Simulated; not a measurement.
System: Ir, space group Fm-3m (No. 225) (one of a set of cubic test structures, which need not be the stable phase).

Computed with a development build: equation of state of a cubic crystal from periodic Kohn-Sham density functional theory without spin, third-order Birch-Murnaghan fit to the free energies; pressure corrected for the finite basis. Level: HSE06.

structure type fcc; atoms in cell 1; space group number 225; lattice centring face-centred primitive; k mesh 6×6×6; occupation method Fermi–Dirac; occupation width 0.1 eV; wave cutoff 700 eV; datasets hard PAW; density tolerance 1e-10 eV; bands 20; density cutoff ratio 4; search for lower states default; exchange singularity regularized.

Describe the result: the energy above the lowest point against volume. The volume takes the values 13.33, 13.77, 14.20, 14.64, 15.07 Å³/atom.

A third-order Birch–Murnaghan fit gives V0 = 14.01 Å³/atom, B0 = 396 GPa and B′ = 5.0. The energy above the lowest point is 41.0 meV/atom at volume 13.33 Å³/atom and 83.0 meV/atom at 15.07 Å³/atom; the lowest computed point is at volume 14.20 Å³/atom (0.0 meV/atom).

```json
{"volume (Å³/atom)": "13.33", "energy above the lowest point (meV/atom)": "41.0"}
{"volume (Å³/atom)": "13.77", "energy above the lowest point (meV/atom)": "1.9"}
{"volume (Å³/atom)": "14.20", "energy above the lowest point (meV/atom)": "0.0"}
{"volume (Å³/atom)": "14.64", "energy above the lowest point (meV/atom)": "28.7"}
{"volume (Å³/atom)": "15.07", "energy above the lowest point (meV/atom)": "83.0"}
```

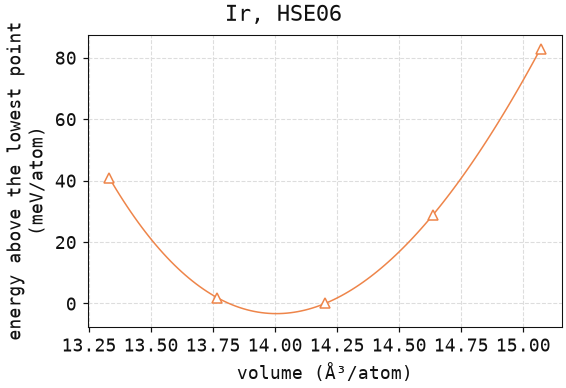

Note: coarse k-mesh, values are not converged in k; pseudopotentials made with PBE, not this functional.
